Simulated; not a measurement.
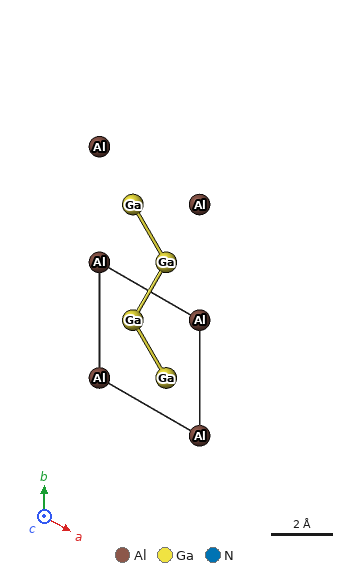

Solid AlGa$_{2}$N$_{2}$ (a generated structure, set up in P6/mmm) (coarse preliminary run), before the relaxation. A ball-and-stick model of the cell of the calculation, repeated 1 × 2 × 1 with one cell outlined, seen along the c axis.

The calculation used DFT PBE, scalar-relativistic, plane waves, PAW.

Input
```yaml
crystal:
  lattice:
    - [3.79557414, 0.0, 0.0]
    - [-1.89778707, 3.28706363, 0.0]
    - [0.0, 0.0, 5.71760253]
  atoms:
    - { symbol: Al, position: [0.0, 0.0, 0.0] }
    - { symbol: Ga, position: [0.33333333, 0.66666667, 0.0] }
    - { symbol: Ga, position: [0.66666667, 0.33333333, 0.0] }
    - { symbol: "N", position: [0.33333333, 0.66666667, 0.5] }
    - { symbol: "N", position: [0.66666667, 0.33333333, 0.5] }
basis:
  ecutwfc: 420
kpoints:
  mp_grid: { grid: [6, 6, 4] }
hamiltonian:
  xc: pbe
scf:
  occupations: { method: gaussian, width: 0.1 }
  lower_state_search: "off"
output:
  forces: true
  stress: true
  eigenvalues: true
relax:
  adjacent_minimum: "off"
  f_tol: 0.04
  max_steps: 70
  cell: { stress_tol: 0.4 }
```

Launched with:
```bash
dft run input.yaml --threads 1 --pin off --max-ram 2048MiB --backend cpu --events-out ev --progress --plain --runs-dir out
```

> Predict the outcome.

The atoms keep their places relative to the cell (all moves are under 0.005 Å). The volume changes by +35.0 %, with a = b 3.796 → 5.651 Å (+48.9 %), c 5.718 → 3.484 Å (−39.1 %). Among the contacts that change: Ga2–N4 2.859 → 1.742 Å, Ga2–Ga3 2.191 → 3.262 Å, Al1–Ga2 2.191 → 3.262 Å. New near contacts form: Ga2–N4 (2.86 → 1.74 Å), Ga3–N5 (2.86 → 1.74 Å). Near contacts open: Ga2–Ga3 (2.19 → 3.26 Å). The space group stays P6/mmm (No. 191). After 18 accepted moves (21 points after the start) the energy has fallen by 1784 meV per atom. All forces vanish by symmetry, so only the cell relaxes. Pressure: 34.17 GPa at the start and 0.12 GPa at the end. At 3 points the geometry stayed and the basis and grid were re-selected for the new cell (energy shift of 70.6 meV per atom at most each time). The run took 68 s on 1 thread of Intel(R) Xeon(R) Platinum 8375C CPU @ 2.90GHz (Ice Lake) (shared host), peak memory 0.46 GiB.

Step by step:

```json
{"step": "0", "E − E(0), meV/atom": "0.00", "pressure, GPa": "34.17", "volume, Å³/atom": "14.267", "note": ""}
{"step": "1", "E − E(0), meV/atom": "-503.59", "pressure, GPa": "17.26", "volume, Å³/atom": "14.891", "note": ""}
{"step": "2", "E − E(0), meV/atom": "-821.22", "pressure, GPa": "8.12", "volume, Å³/atom": "15.075", "note": ""}
{"step": "3", "E − E(0), meV/atom": "-1022.41", "pressure, GPa": "3.66", "volume, Å³/atom": "14.923", "note": ""}
{"step": "4", "E − E(0), meV/atom": "-1175.25", "pressure, GPa": "1.70", "volume, Å³/atom": "14.577", "note": ""}
{"step": "5", "E − E(0), meV/atom": "-1309.58", "pressure, GPa": "1.99", "volume, Å³/atom": "14.115", "note": ""}
{"step": "6", "E − E(0), meV/atom": "-1414.30", "pressure, GPa": "0.03", "volume, Å³/atom": "14.166", "note": ""}
{"step": "7", "E − E(0), meV/atom": "-1424.48", "pressure, GPa": "3.19", "volume, Å³/atom": "13.901", "note": ""}
{"step": "8", "E − E(0), meV/atom": "-1426.54", "pressure, GPa": "-1.10", "volume, Å³/atom": "14.335", "note": ""}
{"step": "9", "E − E(0), meV/atom": "-1427.19", "pressure, GPa": "0.00", "volume, Å³/atom": "14.214", "note": ""}
{"step": "10", "E − E(0), meV/atom": "-1497.79", "pressure, GPa": "4.82", "volume, Å³/atom": "14.214", "note": "same geometry, new basis"}
{"step": "11", "E − E(0), meV/atom": "-1540.90", "pressure, GPa": "1.79", "volume, Å³/atom": "14.963", "note": ""}
{"step": "12", "E − E(0), meV/atom": "-1625.02", "pressure, GPa": "5.01", "volume, Å³/atom": "15.197", "note": ""}
{"step": "13", "E − E(0), meV/atom": "-1644.16", "pressure, GPa": "13.81", "volume, Å³/atom": "15.349", "note": ""}
{"step": "14", "E − E(0), meV/atom": "-1704.03", "pressure, GPa": "2.22", "volume, Å³/atom": "16.506", "note": ""}
{"step": "15", "E − E(0), meV/atom": "-1711.01", "pressure, GPa": "-0.84", "volume, Å³/atom": "17.602", "note": ""}
{"step": "16", "E − E(0), meV/atom": "-1712.99", "pressure, GPa": "0.00", "volume, Å³/atom": "17.286", "note": ""}
{"step": "17", "E − E(0), meV/atom": "-1757.79", "pressure, GPa": "2.75", "volume, Å³/atom": "17.286", "note": "same geometry, new basis"}
{"step": "18", "E − E(0), meV/atom": "-1773.51", "pressure, GPa": "1.43", "volume, Å³/atom": "18.151", "note": ""}
{"step": "19", "E − E(0), meV/atom": "-1777.80", "pressure, GPa": "0.38", "volume, Å³/atom": "19.115", "note": ""}
{"step": "20", "E − E(0), meV/atom": "-1777.46", "pressure, GPa": "0.03", "volume, Å³/atom": "19.267", "note": ""}
{"step": "21", "E − E(0), meV/atom": "-1783.53", "pressure, GPa": "0.12", "volume, Å³/atom": "19.267", "note": "same geometry, new basis"}
```

Final geometry:

```
CELL_PARAMETERS angstrom
5.65079 0.00000 0.00000
-2.82539 4.89373 0.00000
0.00000 0.00000 3.48362
ATOMIC_POSITIONS crystal
Al 0.00000 0.00000 0.00000
Ga 0.33333 0.66667 0.00000
Ga 0.66667 0.33333 0.00000
N 0.33333 0.66667 0.50000
N 0.66667 0.33333 0.50000
```

After the run, drawn alike:

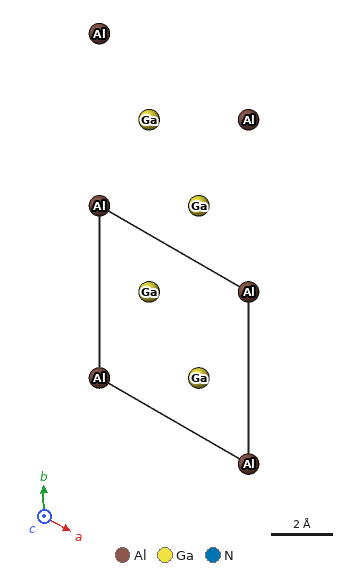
